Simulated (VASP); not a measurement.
# Geometry relaxation, with input and output: GeBr₄ (part 1 of 5)

System: GeBr₄ (P4mm, 5 atoms in the cell).
Method: Kohn-Sham DFT of a periodic cell, PBE, VASP PAW PBE potentials, recommended, no spin polarisation (VASP 6.6.1).

The structure was made by a generator; it need not be a known phase. The run did not end well.

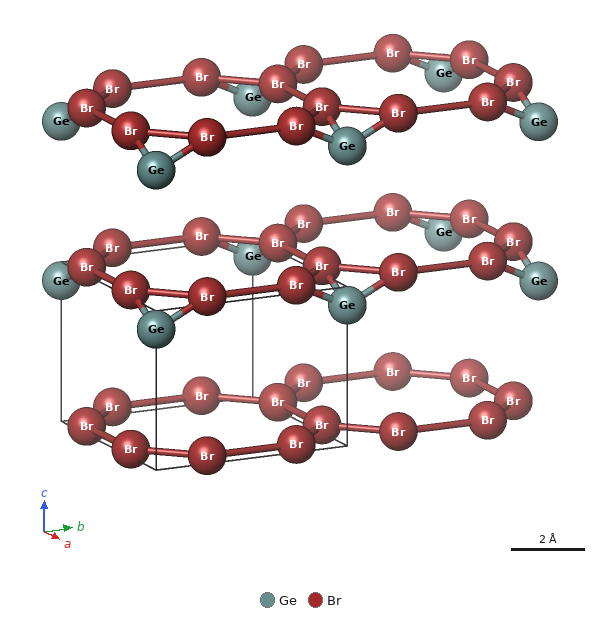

Figure 1. The input geometry (ball-and-stick view of the cell of the calculation, repeated 1 × 2 × 2, seen slightly off an axis). Near neighbours in the crystal (not all of them lie inside the picture): Ge has 4 Br at 1.74 Å; Br has 3 Br at 2.21 to 2.74 Å and 1 Ge at 1.74 Å.

## INCAR
```
SYSTEM = GeBr4
PREC     = Normal         ! precision mode
ENCUT    = 520            ! plane-wave cutoff, eV
EDIFF    = 1E-4           ! SCF threshold, eV
ISMEAR   = 0              ! smearing method
SIGMA    = 0.15           ! smearing width, eV
LREAL    = .FALSE.        ! projectors in reciprocal space
LASPH    = .TRUE.         ! aspherical terms in the spheres
NELM     = 60             ! most SCF steps
ALGO     = Fast           ! electronic algorithm
ISIF     = 3              ! what is computed and relaxed
LWAVE    = .FALSE.        ! write WAVECAR
LCHARG   = .FALSE.        ! write CHGCAR
GGA      = PE             ! functional
IBRION   = 2              ! ionic algorithm
NSW      = 24             ! ionic steps
EDIFFG   = -0.08          ! ionic threshold
```

## KPOINTS
```
regular mesh
0
G
  3 3 3
  0 0 0
```

## POSCAR
```
GeBr4
1.0
    5.8665458200      0.0000000000      0.0000000000
    0.0000000000      5.8665458200      0.0000000000
    0.0000000000      0.0000000000      4.5238640400
Ge Br
1 4
Direct
    0.0000000000      0.0000000000      0.8847959000
    0.7331466700      0.0000000000      0.0502500100
    0.2668533300      0.0000000000      0.0502500100
    0.0000000000      0.7331466700      0.0502500100
    0.0000000000      0.2668533300      0.0502500100
```

Command:
```bash
cat potpaw_PBE.64/Ge_d/POTCAR potpaw_PBE.64/Br/POTCAR > POTCAR
mpirun -np 1 vasp_std > vasp.out
```

## OSZICAR
```
N       E                     dE             d eps       ncg     rms          rms(c)
DAV:   1     0.464977331178E+03    0.46498E+03   -0.18500E+04   355   0.235E+03
DAV:   2     0.858885701064E+02   -0.37909E+03   -0.37201E+03   372   0.604E+02
DAV:   3     0.277879987041E+02   -0.58101E+02   -0.57937E+02   379   0.162E+02
DAV:   4     0.252770340324E+02   -0.25110E+01   -0.25084E+01   343   0.414E+01
DAV:   5     0.251792567046E+02   -0.97777E-01   -0.97738E-01   424   0.707E+00    0.626E+01
RMM:   6     0.267155406996E+02    0.15363E+01   -0.26382E+00   394   0.124E+01    0.354E+01
RMM:   7     0.269933238544E+02    0.27778E+00   -0.21503E+00   398   0.759E+00    0.191E+00
RMM:   8     0.270705559785E+02    0.77232E-01   -0.53822E-01   391   0.605E+00    0.182E+00
RMM:   9     0.270799198605E+02    0.93639E-02   -0.92677E-02   395   0.196E+00    0.125E+00
RMM:  10     0.270964282083E+02    0.16508E-01   -0.20923E-02   389   0.141E+00    0.643E-01
RMM:  11     0.270938769473E+02   -0.25513E-02   -0.26723E-02   382   0.117E+00    0.359E-01
RMM:  12     0.270970092927E+02    0.31323E-02   -0.46819E-03   376   0.570E-01    0.113E-01
RMM:  13     0.270968550053E+02   -0.15429E-03   -0.21290E-03   386   0.330E-01    0.716E-02
RMM:  14     0.270969185739E+02    0.63569E-04   -0.35576E-04   218   0.155E-01
   1 F= 0.27096919E+02 E0= 0.27113977E+02  d E =0.270969E+02
       N       E                     dE             d eps       ncg     rms          rms(c)
DAV:   1    -0.889718693270E+03   -0.91682E+03   -0.57651E+03   541   0.222E+02    0.172E+02
RMM:   2     0.330377998154E+03    0.12201E+04   -0.79335E+02   512   0.191E+02    0.692E+01
RMM:   3     0.823014571335E+03    0.49264E+03   -0.66122E+02   518   0.199E+02    0.670E+01
RMM:   4     0.866461433501E+03    0.43447E+02   -0.38492E+02   524   0.154E+02    0.384E+01
RMM:   5     0.890136942686E+03    0.23676E+02   -0.29249E+02   533   0.139E+02    0.662E+01
RMM:   6     0.875634825498E+03   -0.14502E+02   -0.23598E+02   535   0.118E+02    0.143E+02
RMM:   7     0.874585177748E+03   -0.10496E+01   -0.23331E+02   522   0.125E+02    0.156E+02
RMM:   8     0.865001957174E+03   -0.95832E+01   -0.14985E+02   537   0.106E+02    0.379E+01
RMM:   9     0.856911033544E+03   -0.80909E+01   -0.10587E+02   522   0.929E+01    0.763E+01
RMM:  10     0.852033999278E+03   -0.48770E+01   -0.70536E+01   535   0.868E+01    0.342E+01
RMM:  11     0.846823465174E+03   -0.52105E+01   -0.59125E+01   528   0.799E+01    0.148E+01
RMM:  12     0.840836072069E+03   -0.59874E+01   -0.61709E+01   535   0.766E+01    0.404E+00
RMM:  13     0.836391107090E+03   -0.44450E+01   -0.46139E+01   540   0.731E+01    0.719E+00
RMM:  14     0.833452092961E+03   -0.29390E+01   -0.32444E+01   513   0.705E+01    0.110E+01
RMM:  15     0.831124575448E+03   -0.23275E+01   -0.28072E+01   523   0.680E+01    0.112E+01
RMM:  16     0.829578064096E+03   -0.15465E+01   -0.18182E+01   501   0.662E+01    0.116E+01
RMM:  17     0.827908792930E+03   -0.16693E+01   -0.18337E+01   497   0.645E+01    0.155E+01
RMM:  18     0.826020796004E+03   -0.18880E+01   -0.20505E+01   495   0.633E+01    0.195E+01
RMM:  19     0.824201436283E+03   -0.18194E+01   -0.19395E+01   491   0.618E+01    0.259E+01
RMM:  20     0.822721311150E+03   -0.14801E+01   -0.17118E+01   489   0.606E+01    0.288E+01
RMM:  21     0.821395462815E+03   -0.13258E+01   -0.14118E+01   488   0.593E+01    0.334E+01
RMM:  22     0.820873345203E+03   -0.52212E+00   -0.73167E+00   478   0.582E+01    0.353E+01
RMM:  23     0.820792216189E+03   -0.81129E-01   -0.30390E+00   489   0.571E+01    0.373E+01
RMM:  24     0.820759367223E+03   -0.32849E-01   -0.19687E+00   491   0.562E+01    0.421E+01
RMM:  25     0.820732138680E+03   -0.27229E-01   -0.15423E+00   491   0.554E+01    0.459E+01
RMM:  26     0.820898482939E+03    0.16634E+00    0.52930E-01   477   0.546E+01    0.504E+01
RMM:  27     0.821061752671E+03    0.16327E+00    0.73735E-01   465   0.538E+01    0.549E+01
RMM:  28     0.821316722433E+03    0.25497E+00    0.16452E+00   462   0.532E+01    0.594E+01
RMM:  29     0.821539987303E+03    0.22326E+00    0.14586E+00   444   0.525E+01    0.640E+01
RMM:  30     0.821855814722E+03    0.31583E+00    0.21266E+00   456   0.519E+01    0.682E+01
RMM:  31     0.822175751794E+03    0.31994E+00    0.24611E+00   448   0.513E+01    0.725E+01
RMM:  32     0.822586305173E+03    0.41055E+00    0.34888E+00   445   0.507E+01    0.774E+01
RMM:  33     0.822699382325E+03    0.11308E+00    0.10940E+00   455   0.502E+01    0.816E+01
RMM:  34     0.823006243594E+03    0.30686E+00    0.12556E+00   465   0.497E+01    0.858E+01
RMM:  35     0.823268659458E+03    0.26242E+00    0.69344E-01   463   0.492E+01    0.893E+01
RMM:  36     0.823415049816E+03    0.14639E+00    0.52366E-01   492   0.487E+01    0.928E+01
RMM:  37     0.823419230163E+03    0.41803E-02   -0.27513E-01   459   0.482E+01    0.973E+01
RMM:  38     0.823536728195E+03    0.11750E+00    0.23047E-01   477   0.477E+01    0.100E+02
RMM:  39     0.823318142196E+03   -0.21859E+00   -0.10744E+00   475   0.473E+01    0.105E+02
RMM:  40     0.823591321364E+03    0.27318E+00    0.53034E-01   459   0.468E+01    0.107E+02
RMM:  41     0.823720320574E+03    0.12900E+00    0.57282E-02   489   0.464E+01    0.110E+02
RMM:  42     0.823479078855E+03   -0.24124E+00   -0.81351E-01   478   0.461E+01    0.114E+02
RMM:  43     0.823551485158E+03    0.72406E-01   -0.28250E-01   455   0.456E+01    0.117E+02
RMM:  44     0.823472779404E+03   -0.78706E-01   -0.43255E-01   469   0.452E+01    0.119E+02
RMM:  45     0.823428366650E+03   -0.44413E-01   -0.56025E-01   461   0.449E+01    0.122E+02
RMM:  46     0.823421745122E+03   -0.66215E-02   -0.26117E-01   435   0.445E+01    0.124E+02
RMM:  47     0.823438682420E+03    0.16937E-01   -0.22081E-01   435   0.441E+01    0.123E+02
RMM:  48     0.823436288105E+03   -0.23943E-02   -0.26196E-01   445   0.438E+01    0.125E+02
RMM:  49     0.823409435112E+03   -0.26853E-01   -0.52047E-01   433   0.434E+01    0.128E+02
RMM:  50     0.823391678319E+03   -0.17757E-01   -0.40243E-01   437   0.431E+01    0.130E+02
RMM:  51     0.823357038875E+03   -0.34639E-01   -0.63609E-01   435   0.428E+01    0.132E+02
RMM:  52     0.824477761508E+03    0.11207E+01    0.30281E+00   498   0.425E+01    0.126E+02
RMM:  53     0.825130724848E+03    0.65296E+00    0.19548E+00   498   0.421E+01    0.124E+02
RMM:  54     0.825537199110E+03    0.40647E+00    0.15602E+00   497   0.418E+01    0.124E+02
RMM:  55     0.826192701250E+03    0.65550E+00    0.23239E+00   522   0.415E+01    0.113E+02
RMM:  56     0.827013436137E+03    0.82073E+00    0.34752E+00   546   0.412E+01    0.105E+02
RMM:  57     0.825981166231E+03   -0.10323E+01   -0.46902E+00   552   0.413E+01    0.147E+02
RMM:  58     0.823747623508E+03   -0.22335E+01   -0.60217E+00   527   0.414E+01    0.167E+02
RMM:  59     0.820910892251E+03   -0.28367E+01   -0.10276E+01   552   0.416E+01    0.180E+02
RMM:  60     0.819093909680E+03   -0.18170E+01   -0.76247E+00   521   0.413E+01
   2 F= 0.81909391E+03 E0= 0.81910390E+03  d E =0.791997E+03
       N       E                     dE             d eps       ncg     rms          rms(c)
DAV:   1    -0.966816478584E+03   -0.17877E+04   -0.76857E+03   536   0.217E+02    0.175E+02
RMM:   2     0.125904684863E+04    0.22259E+04   -0.48404E+02   466   0.123E+02    0.967E+01
RMM:   3     0.316117639865E+04    0.19021E+04   -0.33311E+02   545   0.176E+02    0.244E+01
RMM:   4     0.367126645453E+04    0.51009E+03    0.18648E+02   522   0.144E+02    0.204E+01
RMM:   5     0.419189638055E+04    0.52063E+03    0.56850E+02   525   0.137E+02    0.110E+01
RMM:   6     0.469748661376E+04    0.50559E+03    0.10210E+03   519   0.164E+02    0.120E+01
RMM:   7     0.480553715797E+04    0.10805E+03    0.81884E+02   544   0.147E+02    0.765E+00
RMM:   8     0.488536974149E+04    0.79833E+02    0.61592E+02   541   0.135E+02    0.527E+00
RMM:   9     0.493822877432E+04    0.52859E+02    0.43174E+02   536   0.131E+02    0.317E+00
RMM:  10     0.496782130228E+04    0.29593E+02    0.27803E+02   551   0.126E+02    0.159E+00
RMM:  11     0.498364311758E+04    0.15822E+02    0.14964E+02   549   0.124E+02    0.130E+00
RMM:  12     0.498947688702E+04    0.58338E+01    0.58186E+01   533   0.118E+02    0.156E+00
RMM:  13     0.499119909474E+04    0.17222E+01    0.15245E+01   546   0.114E+02    0.128E+00
RMM:  14     0.498982211247E+04   -0.13770E+01   -0.13248E+01   534   0.110E+02    0.925E-01
RMM:  15     0.498603731802E+04   -0.37848E+01   -0.33392E+01   537   0.106E+02    0.631E-01
RMM:  16     0.498058945815E+04   -0.54479E+01   -0.54281E+01   533   0.102E+02    0.869E-01
RMM:  17     0.497425491832E+04   -0.63345E+01   -0.62974E+01   526   0.989E+01    0.109E+00
RMM:  18     0.496696802588E+04   -0.72869E+01   -0.72963E+01   531   0.957E+01    0.141E+00
RMM:  19     0.495956305739E+04   -0.74050E+01   -0.74294E+01   529   0.926E+01    0.142E+00
RMM:  20     0.495189197406E+04   -0.76711E+01   -0.77011E+01   528   0.898E+01    0.146E+00
RMM:  21     0.494444404850E+04   -0.74479E+01   -0.74598E+01   528   0.873E+01    0.192E+00
RMM:  22     0.493734443569E+04   -0.70996E+01   -0.72038E+01   493   0.848E+01    0.216E+00
RMM:  23     0.493064822206E+04   -0.66962E+01   -0.67719E+01   492   0.826E+01    0.249E+00
RMM:  24     0.492437888186E+04   -0.62693E+01   -0.63626E+01   491   0.805E+01    0.273E+00
RMM:  25     0.491853194016E+04   -0.58469E+01   -0.59285E+01   491   0.786E+01    0.304E+00
RMM:  26     0.491281190540E+04   -0.57200E+01   -0.56355E+01   491   0.771E+01    0.343E+00
RMM:  27     0.490773814996E+04   -0.50738E+01   -0.53125E+01   493   0.754E+01    0.358E+00
RMM:  28     0.490269293815E+04   -0.50452E+01   -0.50315E+01   491   0.740E+01    0.389E+00
RMM:  29     0.489852946414E+04   -0.41635E+01   -0.46121E+01   494   0.724E+01    0.390E+00
RMM:  30     0.489548390197E+04   -0.30456E+01   -0.38739E+01   522   0.707E+01    0.366E+00
RMM:  31     0.489195510429E+04   -0.35288E+01   -0.37827E+01   516   0.694E+01    0.374E+00
RMM:  32     0.488848493328E+04   -0.34702E+01   -0.35160E+01   495   0.683E+01    0.395E+00
RMM:  33     0.488524962100E+04   -0.32353E+01   -0.34502E+01   506   0.671E+01    0.401E+00
RMM:  34     0.488262837221E+04   -0.26212E+01   -0.29717E+01   516   0.660E+01    0.399E+00
RMM:  35     0.487985588205E+04   -0.27725E+01   -0.30038E+01   499   0.649E+01    0.405E+00
RMM:  36     0.487715162133E+04   -0.27043E+01   -0.27741E+01   496   0.640E+01    0.423E+00
RMM:  37     0.487438017967E+04   -0.27714E+01   -0.29266E+01   494   0.630E+01    0.434E+00
RMM:  38     0.487161053800E+04   -0.27696E+01   -0.26728E+01   491   0.623E+01    0.461E+00
RMM:  39     0.486892438493E+04   -0.26862E+01   -0.27532E+01   492   0.614E+01    0.478E+00
RMM:  40     0.486661762263E+04   -0.23068E+01   -0.23590E+01   492   0.607E+01    0.495E+00
RMM:  41     0.486382135009E+04   -0.27963E+01   -0.25776E+01   494   0.601E+01    0.524E+00
RMM:  42     0.486158023375E+04   -0.22411E+01   -0.22519E+01   492   0.594E+01    0.543E+00
RMM:  43     0.485936763337E+04   -0.22126E+01   -0.22350E+01   491   0.587E+01    0.560E+00
RMM:  44     0.485741880993E+04   -0.19488E+01   -0.20029E+01   492   0.581E+01    0.577E+00
RMM:  45     0.485541203290E+04   -0.20068E+01   -0.20203E+01   493   0.575E+01    0.594E+00
RMM:  46     0.485357188774E+04   -0.18401E+01   -0.18664E+01   492   0.569E+01    0.610E+00
RMM:  47     0.485168808386E+04   -0.18838E+01   -0.18761E+01   493   0.564E+01    0.627E+00
RMM:  48     0.484992225411E+04   -0.17658E+01   -0.17874E+01   491   0.558E+01    0.642E+00
RMM:  49     0.484827920946E+04   -0.16430E+01   -0.17176E+01   491   0.553E+01    0.655E+00
RMM:  50     0.484635159455E+04   -0.19276E+01   -0.17864E+01   491   0.548E+01    0.674E+00
RMM:  51     0.484464215978E+04   -0.17094E+01   -0.17335E+01   491   0.543E+01    0.688E+00
RMM:  52     0.484254732080E+04   -0.20948E+01   -0.18083E+01   492   0.539E+01    0.710E+00
RMM:  53     0.484074735688E+04   -0.18000E+01   -0.17660E+01   490   0.534E+01    0.725E+00
RMM:  54     0.483902428987E+04   -0.17231E+01   -0.16798E+01   493   0.530E+01    0.739E+00
RMM:  55     0.483736302559E+04   -0.16613E+01   -0.16564E+01   491   0.525E+01    0.752E+00
RMM:  56     0.483587904072E+04   -0.14840E+01   -0.15152E+01   493   0.521E+01    0.763E+00
RMM:  57     0.484005740951E+04    0.41784E+01    0.35773E+00   522   0.508E+01    0.656E+00
RMM:  58     0.483998206284E+04   -0.75347E-01   -0.59375E-01   527   0.504E+01    0.665E+00
RMM:  59     0.483956327640E+04   -0.41879E+00   -0.43471E+00   504   0.500E+01    0.670E+00
RMM:  60     0.483913366692E+04   -0.42961E+00   -0.48838E+00   491   0.495E+01
   3 F= 0.48391337E+04 E0= 0.48391401E+04  d E =0.481204E+04
       N       E                     dE             d eps       ncg     rms          rms(c)
DAV:   1    -0.204018730225E+03   -0.50436E+04   -0.48425E+04   504   0.649E+01    0.204E+02
RMM:   2     0.163660832183E+03    0.36768E+03   -0.13029E+03   460   0.328E+02    0.145E+02
RMM:   3     0.123748123087E+04    0.10738E+04   -0.49322E+02   475   0.150E+02    0.430E+01
RMM:   4     0.120095194998E+04   -0.36529E+02   -0.18812E+02   489   0.858E+01    0.229E+01
RMM:   5     0.174802318824E+04    0.54707E+03   -0.18780E+02   440   0.663E+01    0.180E+01
RMM:   6     0.178834313243E+04    0.40320E+02   -0.12323E+02   447   0.446E+01    0.112E+01
RMM:   7     0.178413397580E+04   -0.42092E+01   -0.75060E+01   444   0.313E+01    0.115E+01
RMM:   8     0.178283020911E+04   -0.13038E+01   -0.45521E+01   447   0.247E+01    0.102E+01
RMM:   9     0.180396464591E+04    0.21134E+02   -0.64433E+01   432   0.282E+01    0.114E+01
RMM:  10     0.180284201241E+04   -0.11226E+01   -0.31530E+01   442   0.193E+01    0.106E+01
RMM:  11     0.180103504980E+04   -0.18070E+01   -0.21538E+01   432   0.180E+01    0.293E+00
RMM:  12     0.179988975892E+04   -0.11453E+01   -0.19915E+01   437   0.172E+01    0.789E+00
RMM:  13     0.179989228270E+04    0.25238E-02   -0.11800E+01   414   0.140E+01    0.707E+00
RMM:  14     0.179930847052E+04   -0.58381E+00   -0.15339E+01   421   0.137E+01    0.272E+00
RMM:  15     0.179839309310E+04   -0.91538E+00   -0.89812E+00   433   0.115E+01    0.288E+00
RMM:  16     0.179772328167E+04   -0.66981E+00   -0.90945E+00   421   0.116E+01    0.225E+00
RMM:  17     0.179710683773E+04   -0.61644E+00   -0.63161E+00   440   0.104E+01    0.595E-01
RMM:  18     0.179663688816E+04   -0.46995E+00   -0.47307E+00   451   0.956E+00    0.607E-01
RMM:  19     0.179625138408E+04   -0.38550E+00   -0.39973E+00   443   0.917E+00    0.531E-01
RMM:  20     0.179580484972E+04   -0.44653E+00   -0.47060E+00   428   0.875E+00    0.351E-01
RMM:  21     0.179539982135E+04   -0.40503E+00   -0.43840E+00   421   0.828E+00    0.432E-01
RMM:  22     0.179505722526E+04   -0.34260E+00   -0.37014E+00   420   0.805E+00    0.722E-01
RMM:  23     0.179474721880E+04   -0.31001E+00   -0.33395E+00   399   0.766E+00    0.726E-01
RMM:  24     0.179446864249E+04   -0.27858E+00   -0.30313E+00   389   0.740E+00    0.707E-01
RMM:  25     0.179424033291E+04   -0.22831E+00   -0.25070E+00   369   0.718E+00    0.812E-01
RMM:  26     0.179402432042E+04   -0.21601E+00   -0.23750E+00   415   0.704E+00    0.121E+00
RMM:  27     0.179384468652E+04   -0.17963E+00   -0.20357E+00   367   0.680E+00    0.125E+00
RMM:  28     0.179366975850E+04   -0.17493E+00   -0.19305E+00   377   0.665E+00    0.146E+00
RMM:  29     0.179351321761E+04   -0.15654E+00   -0.16986E+00   410   0.651E+00    0.158E+00
RMM:  30     0.179336085037E+04   -0.15237E+00   -0.16590E+00   406   0.636E+00    0.192E+00
RMM:  31     0.179324693784E+04   -0.11391E+00   -0.13308E+00   344   0.617E+00    0.198E+00
RMM:  32     0.179313102622E+04   -0.11591E+00   -0.13400E+00   334   0.603E+00    0.204E+00
RMM:  33     0.179302830155E+04   -0.10272E+00   -0.11981E+00   330   0.590E+00    0.210E+00
RMM:  34     0.179293421345E+04   -0.94088E-01   -0.11060E+00   312   0.579E+00    0.214E+00
RMM:  35     0.179284898032E+04   -0.85233E-01   -0.10171E+00   322   0.568E+00    0.216E+00
RMM:  36     0.179277581498E+04   -0.73165E-01   -0.90002E-01   352   0.561E+00    0.197E+00
RMM:  37     0.179270548051E+04   -0.70334E-01   -0.85885E-01   382   0.552E+00    0.174E+00
RMM:  38     0.179263497110E+04   -0.70509E-01   -0.84322E-01   378   0.542E+00    0.161E+00
RMM:  39     0.179257389846E+04   -0.61073E-01   -0.78003E-01   424   0.537E+00    0.132E+00
RMM:  40     0.179250980043E+04   -0.64098E-01   -0.77675E-01   340   0.523E+00    0.135E+00
RMM:  41     0.179244906941E+04   -0.60731E-01   -0.72500E-01   319   0.513E+00    0.138E+00
RMM:  42     0.179239161033E+04   -0.57459E-01   -0.68885E-01   297   0.505E+00    0.141E+00
RMM:  43     0.179233215845E+04   -0.59452E-01   -0.71590E-01   316   0.498E+00    0.141E+00
RMM:  44     0.179227356683E+04   -0.58592E-01   -0.69287E-01   291   0.491E+00    0.143E+00
RMM:  45     0.179221707148E+04   -0.56495E-01   -0.67996E-01   314   0.485E+00    0.144E+00
RMM:  46     0.179216463076E+04   -0.52441E-01   -0.63995E-01   318   0.479E+00    0.145E+00
RMM:  47     0.179211130765E+04   -0.53323E-01   -0.63673E-01   316   0.472E+00    0.147E+00
RMM:  48     0.179205936411E+04   -0.51944E-01   -0.62386E-01   294   0.466E+00    0.149E+00
RMM:  49     0.179200850046E+04   -0.50864E-01   -0.60237E-01   292   0.460E+00    0.151E+00
RMM:  50     0.179196033269E+04   -0.48168E-01   -0.57373E-01   298   0.455E+00    0.153E+00
RMM:  51     0.179191519968E+04   -0.45133E-01   -0.54254E-01   297   0.450E+00    0.154E+00
RMM:  52     0.179187652289E+04   -0.38677E-01   -0.49186E-01   324   0.446E+00    0.154E+00
RMM:  53     0.179184358380E+04   -0.32939E-01   -0.45519E-01   349   0.443E+00    0.151E+00
RMM:  54     0.179180398793E+04   -0.39596E-01   -0.48910E-01   342   0.438E+00    0.154E+00
RMM:  55     0.179176537950E+04   -0.38608E-01   -0.46085E-01   331   0.433E+00    0.155E+00
RMM:  56     0.179173322156E+04   -0.32158E-01   -0.41118E-01   319   0.428E+00    0.156E+00
RMM:  57     0.179170063774E+04   -0.32584E-01   -0.40268E-01   292   0.423E+00    0.159E+00
RMM:  58     0.179166981447E+04   -0.30823E-01   -0.38576E-01   298   0.418E+00    0.161E+00
RMM:  59     0.179163783818E+04   -0.31976E-01   -0.38644E-01   305   0.415E+00    0.162E+00
RMM:  60     0.179159992778E+04   -0.37910E-01   -0.43721E-01   349   0.413E+00
   4 F= 0.17915999E+04 E0= 0.17915999E+04  d E =-.304753E+04
       N       E                     dE             d eps       ncg     rms          rms(c)
DAV:   1     0.152773442433E+04   -0.26390E+03   -0.19366E+03   488   0.234E+01    0.417E+01
RMM:   2     0.154290779530E+04    0.15173E+02   -0.12046E+02   307   0.339E+01    0.261E+01
```

Run time: the PBE cell relaxation behind this (5 atoms in its input) lasted 4.7 min of wall time on one MPI rank of Intel Xeon Platinum 8488C (Sapphire Rapids). The host was shared with other jobs.
